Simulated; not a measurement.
TaTe$_{2}$: several calculations on one system

## 1. Relaxation

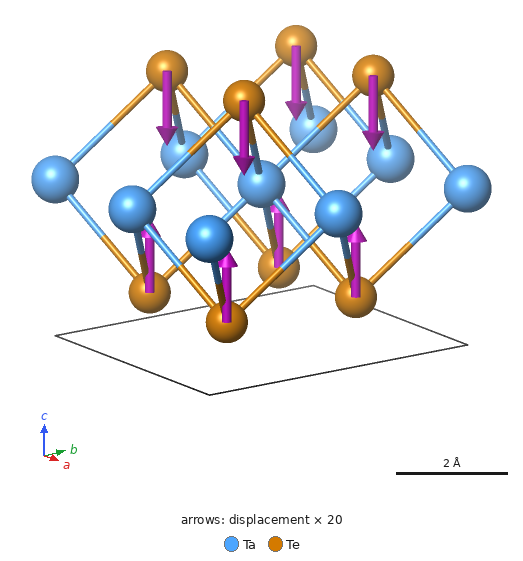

A relaxation of a slab of composition TaTe2. The starting structure is drawn; purple arrows show the displacements, magnified 20 times.

The picture is a ball-and-stick view of the 2 × 2 repeat of the cell, outlined in the plane, without the vacuum, seen slightly off an axis.

Case: biaxial strain +0.040, atoms relaxed.

Computed with DFT PBE+D3(BJ), scalar-relativistic, plane waves, PAW.

Input file:
```yaml
crystal:
  lattice:
    - [3.7626996939, 0.0, 0.0]
    - [-1.8813498469, 3.2585935218, 0.0]
    - [0.0, 0.0, 32.0]
  atoms:
    - { symbol: Ta, position: [0.0, 0.0, 0.5] }
    - { symbol: Te, position: [0.3333333333, 0.6666666667, 0.5579689262] }
    - { symbol: Te, position: [0.6666666667, 0.3333333333, 0.4420310738] }
  periodic: [true, true, false]
basis:
  ecutwfc: 420
kpoints:
  mp_grid: { grid: [15, 15, 1] }
  band_path:
    path:
      - [0, 0, 0]
      - [0.5, 0, 0]
      - [0.333333333333, 0.333333333333, 0]
      - [0, 0, 0]
    npoints: 8
hamiltonian:
  xc: pbe
  dispersion: d3bj
scf:
  occupations: { method: gaussian, width: 0.1 }
output:
  forces: true
  stress: true
  eigenvalues: true
relax:
  adjacent_minimum: "off"
  f_tol: 0.01
  max_steps: 40
```

**Atoms of which element are displaced furthest, and by how much?**

Tellurium: up to 0.069 Å, against 0.000 Å for tantalum.

**What did the optimiser do to the structure, and how much energy did it gain?**

The largest moves relative to the layer's centre, 0.069 Å, are those of Te2 and Te3. Te2 goes along the normal (−c). Ta stays in place. The lattice vectors keep their values. Among the contacts that change: Ta1–Te2 2.857 → 2.813 Å. Over 2 accepted moves (4 points after the start) the energy falls by 51.3 meV per cell of the calculation. The largest force component goes from 0.73 to 0.0053 eV/Å. The line search rejected the trial step at point 1 of the run, counted from 0. 1 step only repeated the SCF at the same geometry. The run took about 80 core-seconds on a shared host.

Limits of the set-up: the cell has an odd number of electrons but was run without spin polarisation.

## 2. Relaxation

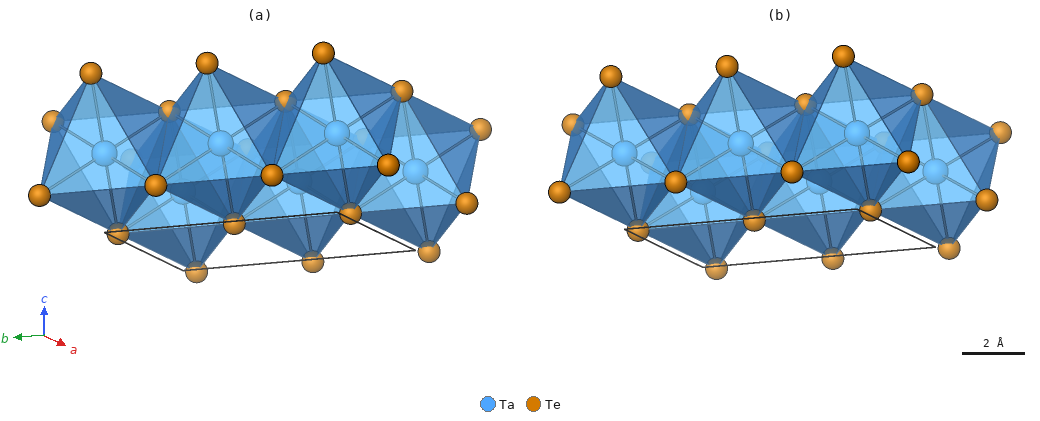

The structure of a slab of composition TaTe2 before (left) and after (right) a relaxation, at one scale.

Style: polyhedral. Shown: the 1 × 2 repeat of the cell, outlined in the plane, without the vacuum, from a free direction.

Case: biaxial strain +0.070, atoms relaxed.

Computed with DFT PBE+D3(BJ), scalar-relativistic, plane waves, PAW.

The input:
```yaml
crystal:
  lattice:
    - [3.8712391082, 0.0, 0.0]
    - [-1.9356195541, 3.3525914118, 0.0]
    - [0.0, 0.0, 32.0]
  atoms:
    - { symbol: Ta, position: [0.0, 0.0, 0.5] }
    - { symbol: Te, position: [0.3333333333, 0.6666666667, 0.5579689262] }
    - { symbol: Te, position: [0.6666666667, 0.3333333333, 0.4420310738] }
  periodic: [true, true, false]
basis:
  ecutwfc: 420
kpoints:
  mp_grid: { grid: [15, 15, 1] }
  band_path:
    path:
      - [0, 0, 0]
      - [0.5, 0, 0]
      - [0.333333333333, 0.333333333333, 0]
      - [0, 0, 0]
    npoints: 8
hamiltonian:
  xc: pbe
  dispersion: d3bj
scf:
  occupations: { method: gaussian, width: 0.1 }
output:
  forces: true
  stress: true
  eigenvalues: true
relax:
  adjacent_minimum: "off"
  f_tol: 0.01
  max_steps: 40
```

Question: Summarise the run.

Answer: The largest moves relative to the layer's centre, 0.12 Å, are those of Te2 and Te3. Te3 goes along the normal (+c). Ta stays in place. The cell stays as it was. Some distances before and after: Ta1–Te2 2.905 → 2.831 Å. Among the angles between lasting bonds that change: Te2–Ta1–Te3 96.4° → 93.7°, Ta1–Te2–Ta1 83.6° → 86.3°, Te2–Ta1–Te2 83.6° → 86.3°. The energy falls by 0.139 eV per cell of the calculation in 3 accepted moves (4 points after the start). The largest force component goes from 1.1 to 0.0034 eV/Å. 1 step only repeated the SCF at the same geometry.

Limits of the set-up: the cell has an odd number of electrons but was run without spin polarisation.

## 3. A change

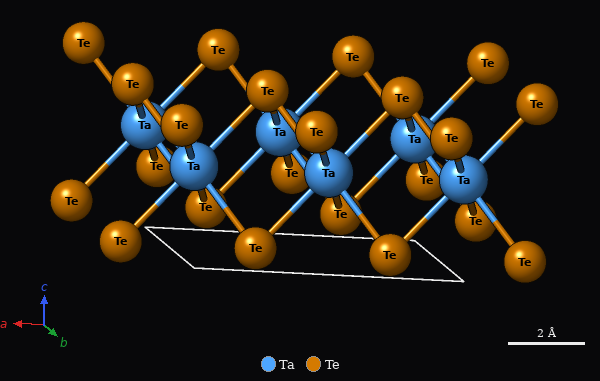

Reference structure: a slab of composition TaTe$_{2}$. The picture is a ball-and-stick view of the 2 × 1 repeat of the cell, outlined in the plane, without the vacuum, seen from a free direction.

All numbers below come from DFT PBE+D3(BJ), scalar-relativistic, plane waves, PAW. (plane-wave cutoff 420 eV; k-point mesh 15 × 15 × 1; occupations gaussian; smearing width 0.1 eV; no spin polarisation)

Now this is done to it. The sheet is strained in its plane (biaxially) by +4.0 %. The atoms are relaxed.

Input file:

The input is the one shown above.

What does the calculation give for the changed structure?

Answer. Energy change: +23.2 meV per atom. In the plane the drawn cell goes a 7.236 → 7.525 Å (+4.0 %), b 3.618 → 3.763 Å (+4.0 %). The largest moves relative to the cell and the layer's centre, 0.069 Å, are those of Te2 and Te3. Te2 goes along the normal (−c). Ta stays in place. Among the bonded contacts that change: Ta–Te 2.794 → 2.813 Å. The space group stays P-3m1 (No. 164).

The changed structure in the same view:

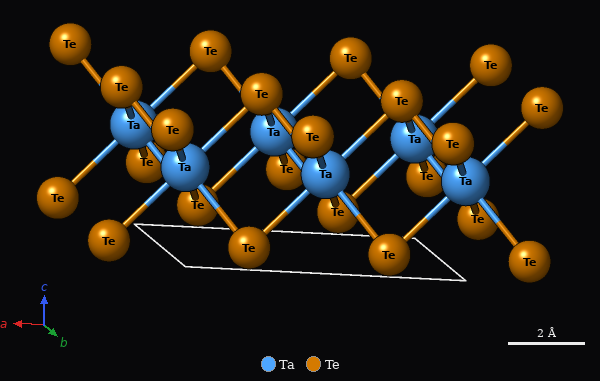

Limits of the set-up: the cell has an odd number of electrons but was run without spin polarisation.
